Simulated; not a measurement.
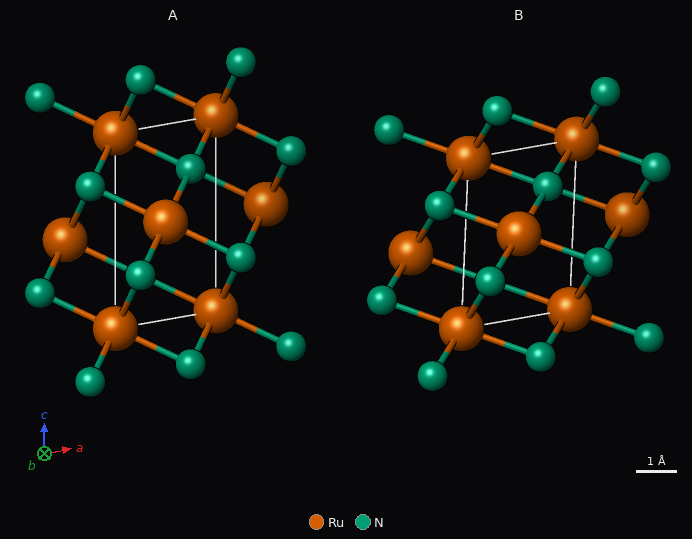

Two geometries of solid RuN (a generated structure, set up in Fm-3m), drawn at one scale. One is the start of a relaxation, the other its converged end. A ball-and-stick model of the reduced cell, seen along the b axis. Lengths and directions refer to the drawn axes.

All numbers below come from DFT, PAW plane waves, PBE. (plane-wave cutoff 420 eV; k-point mesh 7 × 7 × 7; occupations fermi dirac; smearing width 0.1 eV; collinear spin; cell and atoms relaxed; force threshold 0.03 eV/Å; at most 60 steps)

Which of the two is the end point?

Structure B is the relaxed one. The start is a swapped structure (rocksalt). The atoms keep their places relative to the cell (all moves are under 0.005 Å). Cell: a = b 3.016 → 3.248 Å (+7.7 %), c 5.224 → 4.658 Å (−10.8 %), α 73.2° → 69.6°, β 73.2° → 69.6°. Volume +0.4 %. Some distances before and after: Ru–Ru 3.016 → 2.840 Å, N–Ru 2.133 → 2.157 Å. Bond angles that change, for instance: N–Ru–N 90.0° → 97.7°, N–Ru–N 90.0° → 82.3°, Ru–N–Ru 90.0° → 82.3°. The space group (tolerance 0.01 Å) goes from Fm-3m (No. 225) to R-3m (No. 166). After 11 accepted moves (13 points after the start) the energy has fallen by 88.4 meV per atom. The pressure goes from 9.93 to 0.00 GPa. At 2 points the geometry stayed and the basis and grid were re-selected for the new cell (energy shift of 5.4 meV per atom at most each time). The program noted that the starting moments weren't kept. The run took 76 s on 2 threads of Arm Neoverse V1 (shared host), peak memory 0.41 GiB.
